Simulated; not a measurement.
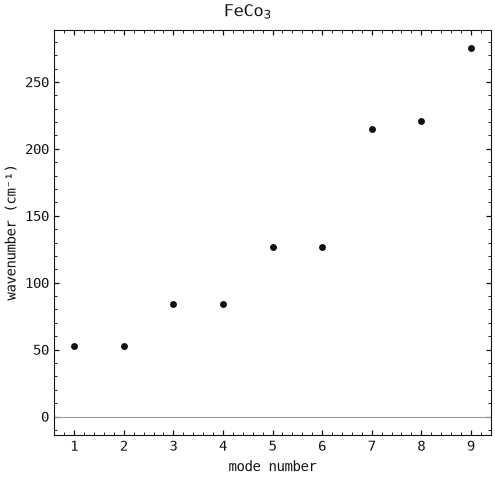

The picture above shows the zone-centre optical phonon frequencies (the three acoustic modes are left out) for FeCo₃, space group P-6m2 (No. 187) (cell built by us, not taken from a database).

Starting cell:
```cif
data_structure
_symmetry_space_group_name_H-M 'P 1'
_symmetry_Int_Tables_number 1
_cell_length_a 2.4964
_cell_length_b 2.4964
_cell_length_c 8.2246
_cell_angle_alpha 90.000
_cell_angle_beta 90.000
_cell_angle_gamma 120.000
_cell_volume 44.39
loop_
_atom_site_label
_atom_site_type_symbol
_atom_site_fract_x
_atom_site_fract_y
_atom_site_fract_z
_atom_site_occupancy
Fe1 Fe 0.33333 0.66667 0.00000 1
Co1 Co 0.33333 0.66667 0.50000 1
Co2 Co 0.66667 0.33333 0.25557 1
Co3 Co 0.66667 0.33333 0.74443 1
```

Computed with an electronic-structure code: harmonic phonon frequencies at the zone centre with atoms at rest in the given cell, without the long-range term of polar modes, the three translations left out, imaginary frequencies are negative; plane waves with PAW datasets, Γ-centred k mesh. Level: PBE, collinear spin. The state reached is ferromagnetic.

```
       setting            value
   wave cutoff           420 eV
        k mesh          24×24×6
   occupations         Gaussian
smearing width           0.2 eV
      pressure            0 GPa
 phonon method  linear response
```

Is the structure dynamically stable by these modes?

No frequency is imaginary, so the structure is stable to these displacements (zone-boundary modes weren't tested here).

What is the highest frequency?

The highest mode lies at 275.0 cm⁻¹.

Note: metal sensitive to the k mesh.

The computed values:

```json
{"frequency (cm⁻¹)": "53.0"}
{"frequency (cm⁻¹)": "53.0"}
{"frequency (cm⁻¹)": "84.0"}
{"frequency (cm⁻¹)": "84.0"}
{"frequency (cm⁻¹)": "127.0"}
{"frequency (cm⁻¹)": "127.0"}
{"frequency (cm⁻¹)": "215.1"}
{"frequency (cm⁻¹)": "220.7"}
{"frequency (cm⁻¹)": "275.0"}
```

Cost: the PBE phonon run behind this took 33 min (wall time) on 4 threads of Intel Xeon at 2.7 GHz, with a peak memory of 5.8 GiB. The command was `dft run input.yaml --threads 4 --pin off --max-ram 8192MiB --backend cpu --events-out ev --progress --plain --runs-dir out`. The host was shared, so the time is rough. The program was a development build.
